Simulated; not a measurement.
Structure (in its standard cell), the geometry relaxed with DFT PBE, scalar-relativistic, plane waves, PAW; the starting structure was generated, so it need not be a known form of this composition:

Space group P6_3/mmc (No. 194). a = 2.497 Å, b = 2.497 Å, c = 8.812 Å, α = 90.00°, β = 90.00°, γ = 120.00°
```json
{"atom": "Cr", "site": "2a", "symmetry": "-3m.", "x": "0.0000", "y": "0.0000", "z": "0.0000"}
{"atom": "Cr", "site": "2d", "symmetry": "-6m2", "x": "0.3333", "y": "0.6667", "z": "0.7500"}
```

Predict the [311] zone-axis pattern (120 kV, kinematic, B = 0.8 Å²).

The spots form an oblique net whose two shortest vectors correspond to d = 2.10 Å and 1.94 Å, 70.7° apart. They are 0 1 -1 and -1 1 2. The pattern has symmetry 2. A glide plane extinguishes reflections such as 1 -2 -1, 2 -1 -5.

Strongest reflections with d > 0.80 Å, one of each family (|F|² from tabulated Gaussian fits of the electron scattering factors, times a small damping for the curvature of the Ewald sphere):

```tsv
hkl	d (Å)	I (strongest = 100)
1 -1 -2	1.941	100
1 1 -4	1.086	40
0 1 -1	2.100	39
1 0 -3	1.742	27
0 2 -2	1.050	20
2 0 -6	0.871	10
```

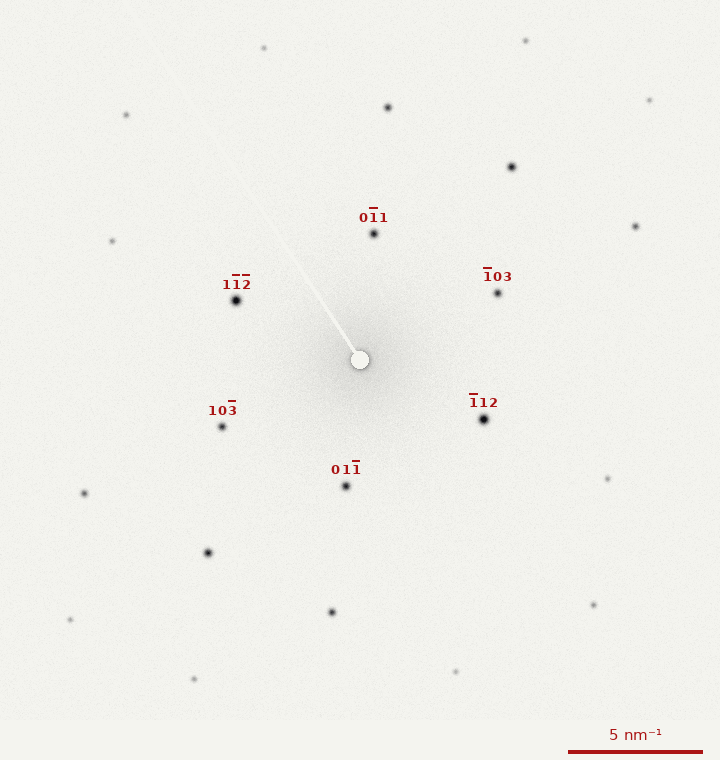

Calculated pattern, seen from the source side with [311] pointing towards the source.

Timing: the PBE cell relaxation behind this (4 atoms in its input) needed 38 s of wall time on one thread (processor not recorded). The program was a development build.
